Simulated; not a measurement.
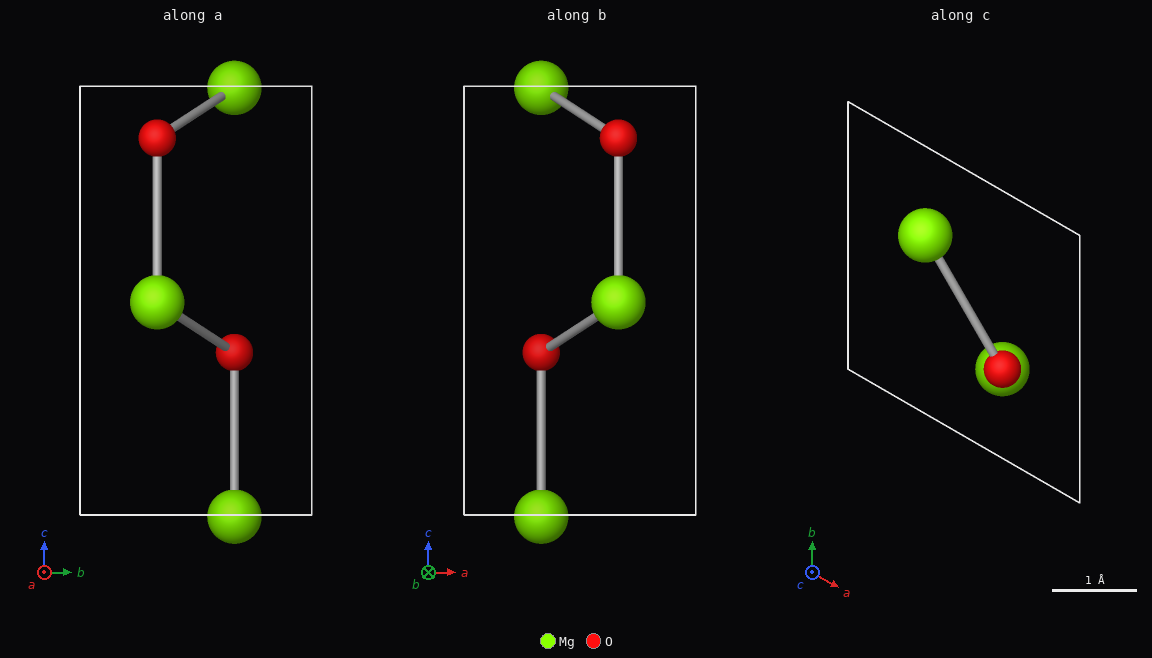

Drawn in the ball-and-stick manner and seen along the a axis, along the b axis and along the c axis. One conventional unit cell is framed, with atoms on its boundary repeated.

Lattice parameters: a = 3.222 Å, b = 3.222 Å, c = 5.165 Å, α = 90.00°, β = 90.00°, γ = 120.00°. Put a along x and b in the xy plane.

Q: Transcribe the picture into a POSCAR file, with free fractional coordinates to two decimals.

A:
```
Mg O
1.0
     3.222    0.000    0.000
    -1.611    2.791    0.000
     0.000    0.000    5.165
Mg O
2 2
Direct
  0.3333 0.6667 0.00
  0.6667 0.3333 0.50
  0.3333 0.6667 0.38
  0.6667 0.3333 0.88
```

The initial geometry was a structure type filled with these elements by a generator (whether the compound takes this form wasn't checked). The cell was then strained or its atoms displaced on purpose. It went into a calculation with the program.

Run time: the r2SCAN single point behind this (4 atoms in its input) took 6.4 s of wall time on 2 threads of AMD EPYC 7R13 (Zen 3), with a peak memory of 0.61 GiB. The host was shared with other jobs. The program was a development build.
